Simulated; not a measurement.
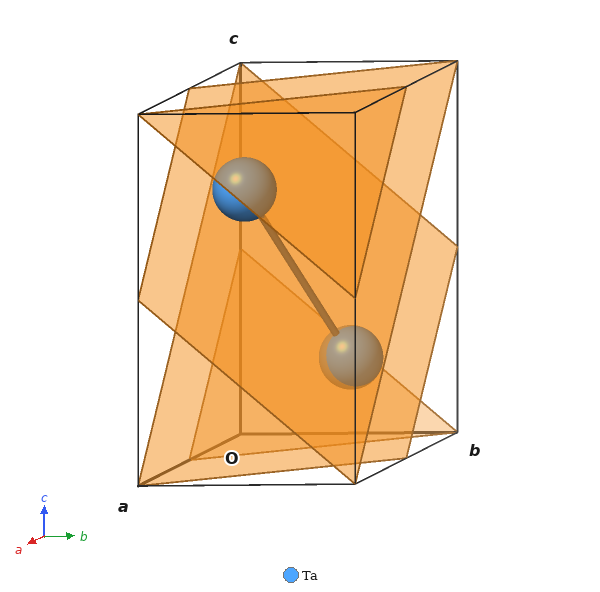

Every member of one family of equally spaced planes, hx + ky + lz = a whole number, that cuts the unit cell is shaded (one member passes through the origin O, touching the cell only at an edge or corner). Crystal: Ta, coordinates from a relaxation with DFT, r2SCAN, plane waves (500 eV) with PAW, scalar-relativistic; the starting structure was generated, so it need not be a known form of this composition. Symmetry computed with spglib at a tolerance of 0.002 Å; standard conventional cell.

a = 2.886 Å, b = 2.886 Å, c = 5.128 Å, α = 90.00°, β = 90.00°, γ = 120.00°.

> Which (hkl) family is drawn?

(2 1 2), in four indices (2 1 −3 2); the opposite sign names the same planes. The member next to the origin meets the axes a at 1/2, b at 1, c at 1/2.

> What is the spacing?

d = 0.886 Å.

> Which atoms of the cell lie in these planes (within 0.03 Å)?

No atom.

Cost: the r2SCAN relaxation behind this (2 atoms in its input) took 61 s of wall time on one thread of Intel Xeon Platinum 8259CL (Skylake/Cascade Lake). The host was shared, and the program was a development build.
